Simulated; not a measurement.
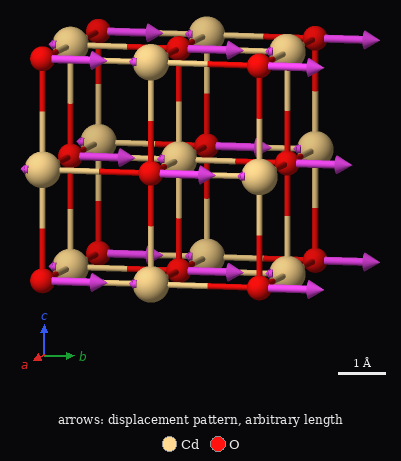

One vibrational mode of crystalline CdO (a generated structure) at the zone centre. The pink arrows are the displacements of the atoms (eigenvector over the root of the mass), of arbitrary overall length and sign. Style: ball-and-stick. Shown: the conventional cell (4 times the calculation's cell), slightly off an axis. Lengths and directions refer to the drawn axes.

All numbers below come from DFT PBE, scalar-relativistic, plane waves, PAW. Settings: plane-wave cutoff 420 eV; k-point mesh 20 × 20 × 20; occupations fermi dirac; smearing width 0.15 eV; no spin polarisation.

The frequencies depend somewhat on the k-mesh and the smearing.

> Describe the mode and give its frequency.

This is the T₁u mode (triply degenerate; one member of the set is drawn) at 6.83 THz, the only optical level, infrared-active by symmetry. The O sublattice moves against the Cd sublattice, along b; it stretches short Cd–O bonds (2.38 Å); the kinetic energy is shared as O 88 %, Cd 12 %. In this calculation the crystal has no gap, so free carriers would screen its infrared response.

Run time: the PBE phonon run behind this took 86 s (wall time) on one thread of Arm Neoverse V1, with a peak memory of 0.96 GiB. Command: `dft run input.yaml --threads 1 --pin off --max-ram 2048MiB --backend cpu --events-out ev --progress --plain --runs-dir out`. The host was shared, so the time is rough. The program was a development build.
